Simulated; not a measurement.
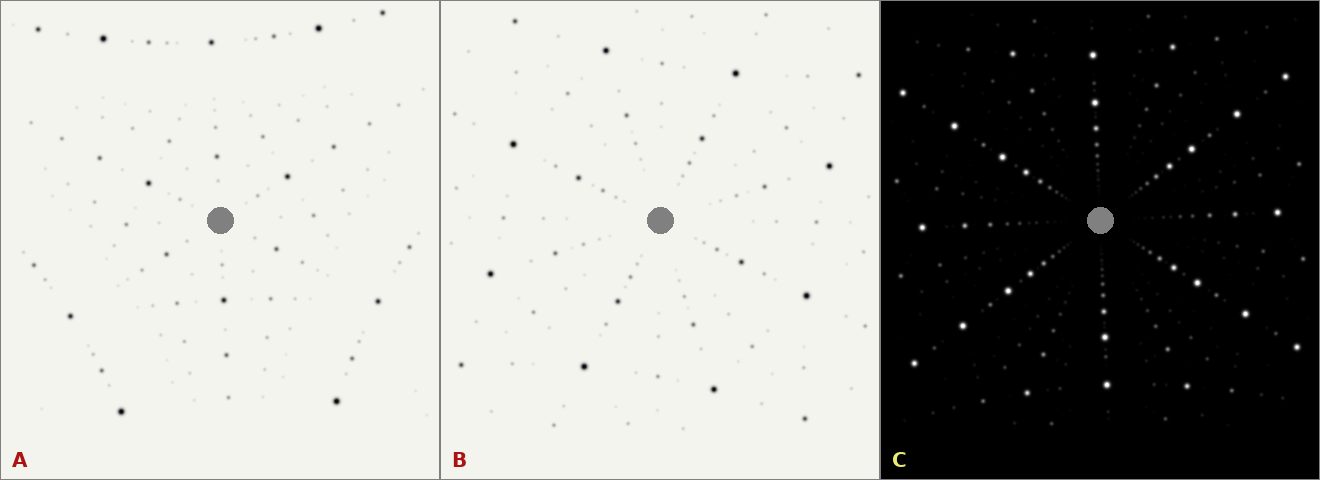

Simulated back-reflection Laue patterns (white X-rays, 0.45 to 2.2 Å, flat plate covering ±45° about the beam, kinematic intensities, seen from the source). Crystal: LuAu, space group Pm-3m (No. 221), a = 3.505 Å. Structure: coordinates from a relaxation with DFT, PAW plane waves, r2scan; the starting structure was generated, so it need not be a known form of this composition.

### The directions [001], [110], [111] point towards the source, in some order. Which is which?

A: [111], symmetry 3m (a threefold axis with three mirror lines). B: [001], symmetry 4mm (a fourfold axis with mirror lines). C: [110], symmetry 2mm (a twofold axis with two mirror lines). The Laue class is m-3m.

The run behind this (2 atoms in its input) took 64 s of wall time on 2 threads (processor not recorded). The program was a development build.
